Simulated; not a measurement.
**Density-of-states calculation of Ge4Se7 (part 1 of 2)**

- system: Ge4Se7 (22 atoms in the cell)
- method: DFT PBE, scalar-relativistic, plane waves, PAW, no spin polarisation

The structure was built on a prototype by a generator; it need not be a known phase. It belongs to a series of runs on one base structure; here: 2 of 16 Se atoms taken out at random, relaxed.

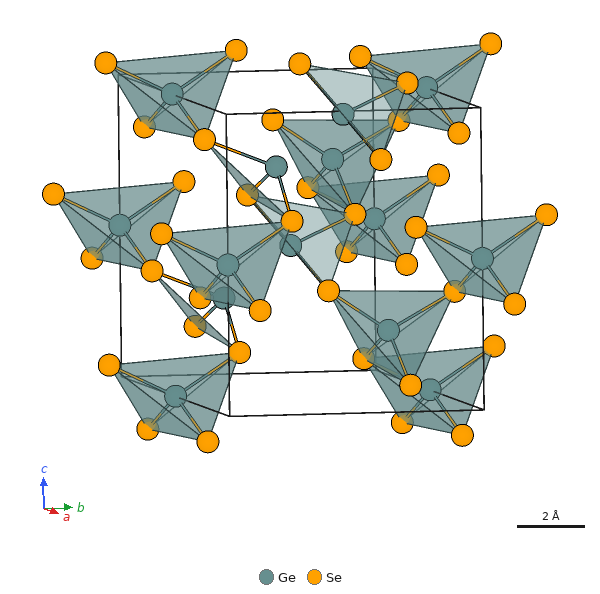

*The structure as given in the input (polyhedral view of the cell of the calculation, seen slightly off an axis; polyhedra are completed across the faces of the cell).*

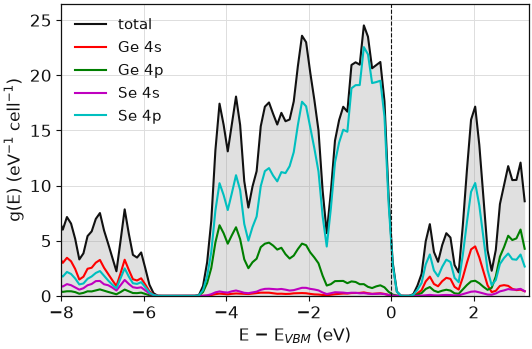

*Density of states (projected on Löwdin-orthogonalised atomic shells), with energies from the valence-band top.*

There is a gap of 0.67 eV on the k-point mesh.

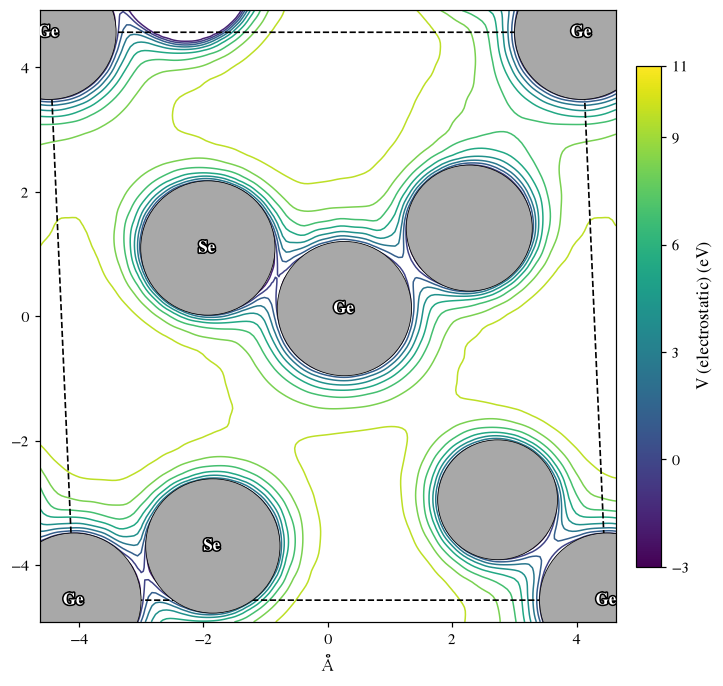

*Electrostatic potential (local pseudopotential plus Hartree) felt by an electron on the (100) plane of the calculation cell. Grey discs, where drawn, cover atomic cores.*

The section cuts through Ge and Se sites. Outside the cores the potential energy rises away from the atoms and is highest about 2.2 Å from the nearest atoms; outside the discs it spans about 13 eV, and its zero is arbitrary. The fields are those of the smooth PAW valence density.

The input and output of the run follow.

### Input
```yaml
crystal:
  lattice:
    - [6.231973, -5.77182, 0.125832]
    - [-6.282952, -5.8228, 0.185746]
    - [0.047654, 0.247819, -9.138619]
  atoms:
    - { symbol: Ge, position: [0.9785890297, 0.4681704938, 0.9869515535] }
    - { symbol: Ge, position: [0.4785134822, 0.4681489521, 0.4869587347] }
    - { symbol: Ge, position: [0.4977471901, 0.0013086284, 0.0008214675] }
    - { symbol: Ge, position: [0.997672471, 0.0013307456, 0.5009305849] }
    - { symbol: Ge, position: [0.2946998658, 0.2812814771, 0.2927852111] }
    - { symbol: Ge, position: [0.7947329541, 0.2814139636, 0.7927530632] }
    - { symbol: Ge, position: [0.7301006315, 0.7418035858, 0.2335185824] }
    - { symbol: Ge, position: [0.2300503995, 0.7417100073, 0.7334830902] }
    - { symbol: Se, position: [0.2482414365, 0.019817907, 0.3824337804] }
    - { symbol: Se, position: [0.748399, 0.0199645285, 0.8824732552] }
    - { symbol: Se, position: [0.7285722355, 0.5089358466, 0.3690536474] }
    - { symbol: Se, position: [0.228643221, 0.5088962663, 0.8691100431] }
    - { symbol: Se, position: [0.0226844163, 0.2442807683, 0.6434647727] }
    - { symbol: Se, position: [0.5227468501, 0.2440965041, 0.1435588181] }
    - { symbol: Se, position: [0.4550223135, 0.7315892893, 0.5815631556] }
    - { symbol: Se, position: [0.9551455689, 0.7315886451, 0.0816673571] }
    - { symbol: Se, position: [0.2562087429, 0.9927791314, 0.8604834281] }
    - { symbol: Se, position: [0.7561219058, 0.9928467434, 0.3605672523] }
    - { symbol: Se, position: [0.0361765795, 0.2760875304, 0.1654720073] }
    - { symbol: Se, position: [0.5360778643, 0.2761994719, 0.6656107821] }
    - { symbol: Se, position: [0.4813020747, 0.748689586, 0.1069827095] }
    - { symbol: Se, position: [0.981165639, 0.7487755726, 0.6071567197] }
basis:
  ecutwfc: 420
kpoints:
  mp_grid: { grid: [3, 3, 3] }
hamiltonian:
  xc: pbe
scf:
  occupations: { method: gaussian, width: 0.02 }
  n_extra_bands: 11
output:
  forces: true
  stress: true
  eigenvalues: true
  populations: true
  dos:
    method: { smearing: { sigma: 0.1, scheme: gaussian } }
    projected: true
    de: 0.02
  write_density: true
  write_potential: true
  elf: true
  volumetric_format: npy
```

Launched with:
```bash
dft run input.yaml --threads 4 --pin off --max-ram 9216MiB --backend cpu --events-out ev --progress --plain --runs-dir out
```

### The program's output
```
scf.n_extra_bands = 11 over 168 filled bands (N_el = 336.0): the run solves 179 bands
Engine: dft, aarch64-unknown-linux-gnu
Pseudopotentials: kind: paw
Pseudopotential: Ge, paw, valence charge 14, recommended cutoff 420 eV (normal), Ge.paw
Pseudopotential: Se, paw, valence charge 16, recommended cutoff 420 eV (normal), Se.paw
Functional definition: PBE
  parameter kappa = 0.804
  parameter beta = 0.06672455060314922
  exchange = pbe_x(kappa = kappa, mu = beta*pi^2/3)
  correlation = pbe_c(beta = beta)
Crystal: 22 atoms, lattice volume = 662.522 Å³
Basis set: ecut = 420 eV, 12947 PW (Γ), exchange–correlation on 120×120×128 points (8 copies of the dense FFT grid, shifted against one another)
Bands: 179, of which v1, the nominal top of the filled ones, is band 168 counted from 1 (167 counted from 0)
Symmetry: 1 space group operations
Space group: P1 (ITA 1), of the structure as read, at distance tolerance 8.7e-5 Å
k-points: 14 of 27 (time reversal used)
Non-local potential: Ge, projectors of the file, l = 0: 2, l = 1: 2, l = 2: 3, l = 3: 1
Non-local potential: Se, projectors of the file, l = 0: 2, l = 1: 2, l = 2: 3, l = 3: 1
PAW form: soft (Blöchl's): semilocal exchange-correlation on the pseudo side does not see the compensation charge
PAW one-centre angular grid: Ge, 590 points (default); XC on 64 Gauss nodes
PAW one-centre angular grid: Se, 590 points (default); XC on 64 Gauss nodes
Initial density: superposition of atomic densities (neutral atoms: chi_scale 0, normalization atom), corrected by the library's trained network
Initial wavefunctions: pseudopotential atomic-orbital guess
Functional: x = pbe(κ = 0.804, μ = 0.2195149727645171), c = pbe(β = 0.06672455060314922)
SCF iter   1: F=—  HF=-110930.984783 eV  |F-HF|=—  |Δ(HF+E_count)|=         —  Δρ=2.05e-3  dr2=5.68e-2  ethr=1.77e-3  ⟨swp⟩=6.0  Hψ=9607  notcnv=0
preconditioner: auto → Resta (q_TF=auto, 2.436 Å⁻¹)  ε∞=5.1  [insulator: Δε(μ)=0.760 eV  Ē_g=7.689 eV  σ=0.020 eV  W_gap=1.00  n_scr=164 (ndim 8)  ℏωp=15.5 eV  f_vac=0.193  D(μ)=0.00/eV (n_scr^D=0)  ε∞_Penn≈5.1]
SCF iter   2: F=—  HF=-110930.971287 eV  |F-HF|=—  |Δ(HF+E_count)|=   1.35e-2  Δρ=1.10e-3  dr2=1.40e-2  ethr=1.69e-5  ⟨swp⟩=2.0  Hψ=4590  notcnv=0  defer=72
SCF iter   3: F=—  HF=-110930.969977 eV  |F-HF|=—  |Δ(HF+E_count)|=   1.31e-3  Δρ=3.71e-4  dr2=1.06e-3  ethr=4.15e-6  ⟨swp⟩=2.0  Hψ=3888  notcnv=0  defer=72
SCF iter   4: F=—  HF=-110930.969429 eV  |F-HF|=—  |Δ(HF+E_count)|=   5.48e-4  Δρ=1.54e-4  dr2=2.68e-4  ethr=3.16e-7  ⟨swp⟩=2.0  Hψ=3806  notcnv=0  defer=72
SCF iter   5: F=—  HF=-110930.969506 eV  |F-HF|=—  |Δ(HF+E_count)|=   7.70e-5  Δρ=5.37e-5  dr2=3.44e-5  ethr=7.97e-8  ⟨swp⟩=2.0  Hψ=3219  notcnv=0  defer=72
SCF iter   6: F=—  HF=-110930.969692 eV  |F-HF|=—  |Δ(HF+E_count)|=   1.86e-4  Δρ=2.14e-5  dr2=4.95e-6  ethr=1.02e-8  ⟨swp⟩=2.0  Hψ=4786  notcnv=0  defer=72
SCF iter   7: F=—  HF=-110930.969695 eV  |F-HF|=—  |Δ(HF+E_count)|=   3.18e-6  Δρ=8.15e-6  dr2=7.96e-7  ethr=1.47e-9  ⟨swp⟩=2.0  Hψ=4786  notcnv=0  defer=72
SCF iter   8: F=—  HF=-110930.969696 eV  |F-HF|=—  |Δ(HF+E_count)|=   8.57e-7  Δρ=2.82e-6  dr2=1.01e-7  ethr=2.37e-10  ⟨swp⟩=2.0  Hψ=4786  notcnv=0  defer=72
SCF iter   9: F=-110930.969696 eV  HF=-110930.969696 eV  |F-HF|=3.17e-9  |Δ(HF+E_count)|=   1.57e-7  Δρ=1.37e-6  dr2=2.21e-8  ethr=2.98e-11  ⟨swp⟩=11.6  Hψ=16972  notcnv=0
SCF 1 converged in 9 iterations: F = -110930.969696 eV  dr2 = 2.21e-8
  greatest PAW one-centre occupation: 1.000 electrons in one spin orbital (limit 2), on the Se atom at site 13 (counted from 0), in its partial waves of l = 2
SCF converged after 9 iterations
Free energy (F): -110930.969696 eV
Harris-Foulkes:  -110930.969696 eV  (|F-HF|=3.17e-9)
Internal energy: -110930.969696 eV  (E = F + TS)
E sigma→0 (E₀):  -110930.969696 eV
Fermi energy:    5.180073 eV
--- Per-component energies (eV) ---
  E_band       = -7548.262646
  E_kinetic    = 2527.738429
  E_local      = -62637.895377  (includes V_loc(G=0)·N_el)
  E_nonlocal   = -4987.114225
  E_hartree    = 29432.566893
  E_xc         = -2050.896902
  E_vxc        = -1873.688018  (∫ρ·V_xc dr)
  E_paw        = -42920.048171  (= ΣΔE_a)
  E_vpaw       = 557.571131  (= ΣTr[D̂ρ^β])
  E_aug_tail   = -0.005706  (compensation charges beyond the density's cutoff)
  E_ewald      = -30295.314637
  E_smearing   = -0.000000  (= −TS)
  E_closure    = 0.000000  (closes the sum)
  Σ components = -110930.969696   (vs F -110930.969696, Δ=0.00e0)
--- Forces (eV/Å), atoms counted from 1 ---
  atom   1  Ge    -0.00022461     0.00962301    -0.02209547
  atom   2  Ge     0.00188145     0.00783405    -0.01993117
  atom   3  Ge    -0.00091827    -0.00922578     0.00594442
  atom   4  Ge    -0.00430519    -0.01122182     0.00877962
  atom   5  Ge     0.00340269    -0.00403384     0.01304694
  atom   6  Ge     0.00164288    -0.00101995     0.01136678
  atom   7  Ge     0.00635595    -0.01085010     0.00242106
  atom   8  Ge     0.00748425    -0.01273077    -0.00010182
  atom   9  Se    -0.00464800    -0.00242064    -0.00170459
  atom  10  Se    -0.00438367    -0.00169004    -0.00125320
  atom  11  Se    -0.00995219     0.00766634    -0.00235340
  atom  12  Se    -0.01145565     0.00506757     0.00011822
  atom  13  Se     0.01263065     0.01890781    -0.00065441
  atom  14  Se     0.00889750     0.01799510    -0.00238451
  atom  15  Se    -0.00475662     0.00713207     0.01715510
  atom  16  Se    -0.00490898     0.00632516     0.01613695
  atom  17  Se    -0.00066621    -0.00917362    -0.01512812
  atom  18  Se     0.00222343    -0.00970579    -0.01601119
  atom  19  Se    -0.00055921    -0.00557180     0.00877555
  atom  20  Se     0.00118308    -0.00803888     0.00894595
  atom  21  Se     0.00014302     0.00131916    -0.00549620
  atom  22  Se     0.00095636     0.00384101    -0.00558078
  max |Σ_I F_I| component: 2.83e-5 eV/Å
--- Stress (GPa, compression-positive) ---
        0.010011       0.003016       0.031488
        0.003016      -0.002062      -0.002027
        0.031488      -0.002027      -0.035834
  P = ⅓ Tr σ = -0.0093 GPa (-0.093 kbar)
--- Band table (eV; the first three rows and the last of 14) ---
  k-point 0: bands = ["-42.3199", "-42.3190", "-42.3172", "-42.3162", "-42.3095", "-42.3089", "-42.3073", "-42.3067", "-42.3040", "-42.3026", "-42.3025", "-42.3011", "-42.2713", "-42.2708", "-42.2706", "-42.2701", "-42.2696", "-42.2693", "-42.2690", "-42.2688", "-42.2641", "-42.2637", "-42.2552", "-42.2547", "-42.2438", "-42.2432", "-42.2363", "-42.2356", "-42.1864", "-42.1855", "-42.1598", "-42.1592", "-42.1500", "-42.1486", "-42.1282", "-42.1273", "-42.1257", "-42.1253", "-42.1200", "-42.1198",
      "-42.1197", "-42.1193", "-42.1109", "-42.1103", "-42.1053", "-42.1047", "-42.1029", "-42.1024", "-42.1018", "-42.1009", "-42.0762", "-42.0758", "-42.0742", "-42.0736", "-42.0686", "-42.0678", "-42.0676", "-42.0672", "-42.0449", "-42.0444", "-42.0434", "-42.0429", "-42.0414", "-42.0408", "-42.0364", "-42.0362", "-42.0186", "-42.0182", "-42.0180", "-42.0177", "-19.8796", "-19.8787", "-19.8735", "-19.8726", "-19.8724", "-19.8716", "-19.8581", "-19.8572", "-19.8537", "-19.8531",
      "-19.8528", "-19.8522", "-19.8452", "-19.8446", "-19.8410", "-19.8404", "-19.8327", "-19.8321", "-19.8212", "-19.8206", "-19.8033", "-19.8029", "-19.7885", "-19.7874", "-19.7834", "-19.7832", "-19.7719", "-19.7699", "-19.7631", "-19.7626", "-19.7597", "-19.7594", "-19.7583", "-19.7581", "-19.7374", "-19.7353", "-19.7262", "-19.7261", "-19.6952", "-19.6949", "-9.0560", "-8.3083", "-8.2257", "-8.2056", "-8.0654", "-8.0229", "-7.9362", "-7.4734", "-7.3627", "-7.3482",
      "-7.2897", "-7.2461", "-7.2221", "-6.9292", "-3.7727", "-3.7567", "-3.3580", "-2.7804", "-2.6707", "-2.1179", "-1.6343", "-1.4158", "0.3667", "0.6600", "0.9808", "1.0584", "1.2166", "1.2306", "1.3756", "1.4569", "1.4740", "1.8034", "1.8648", "2.0144", "2.3071", "2.4546", "2.5369", "2.7086", "2.7698", "2.8023", "2.8037", "2.9805", "2.9828", "3.1014", "3.1075", "3.4385", "3.4803", "3.8730", "4.1323", "4.1482",
      "4.2025", "4.2778", "4.3358", "4.4496", "4.4808", "4.5780", "4.5789", "4.8114", "5.5128", "6.3290", "6.4571", "6.6084", "6.6274", "6.9840", "7.1973", "7.3689", "7.4774", "7.8079", "8.1998"]
```

Time and hardware: a run of the PBE single point behind this (22 atoms in its input) took 2.2 min on 4 threads of Arm Neoverse V1, with a peak memory of 3.1 GiB. The host was shared with other jobs. The program was a development build.
